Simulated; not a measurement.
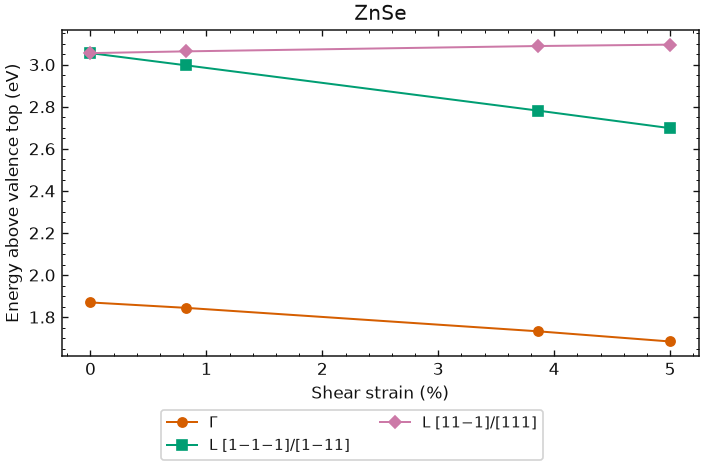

Lowest conduction level at each named k point, counted from the valence-band top at Γ.

System: zincblende ZnSe, space group F-43m, 2 atoms in the primitive cell, relaxed with r2SCAN; unstrained, cubic a = 5.665 Å. The cell is sheared in the xy plane (engineering strain), and the atoms are relaxed again with r2SCAN. Points keep the names of the unstrained cell; those that the strain makes unlike carry their directions on the cubic axes x, y, z. Method: r2SCAN, built-in PAW set, no spin polarisation, no spin-orbit coupling, 8×8×8 k mesh, 500 eV cutoff, fixed occupations.

Q: How does the strain split the L points of the conduction band?

A: Unstrained, the L points are equivalent. At +5 % the lowest conduction level is 2.70 eV at L [1−1−1]/[1−11] and 3.10 eV at L [11−1]/[111] above the valence top, a splitting of 0.40 eV, or 79 meV for each 1 % of strain on average.

Q: Which of these conduction levels is lowest, and does that change?

A: The lowest is the one at Γ, over the whole range, so among these points the gap stays direct.

The values:
| strain | Γ (eV) | L [1−1−1]/[1−11] (eV) | L [11−1]/[111] (eV) |
| --- | --- | --- | --- |
| 0 % | 1.87 | 3.05 | 3.05 |
| +0.82 % | 1.84 | 3.00 | 3.06 |
| +3.86 % | 1.73 | 2.78 | 3.09 |
| +5 % | 1.68 | 2.70 | 3.10 |

The strain splits the threefold valence top at Γ, and levels count from its highest part. Spin-orbit coupling is left out, which matters for Se. The PAW data sets were made with another functional. LDA, GGA and most meta-GGA functionals understate gaps.

Run times: 4 timed runs behind this (r2SCAN single point; inputs of 2 atoms) took 2.5 to 14 s of wall time each, on 2 to 4 threads of AMD EPYC 7R13 (Zen 3) or Intel Xeon at 2.5 GHz (Skylake/Cascade Lake), where recorded. Launch command of the longest: `dft run input.yaml --threads 4 --pin off --max-ram 4608MiB --backend cpu --events-out ev --progress --plain --runs-dir out`. Some hosts were shared, and the program was a development build.
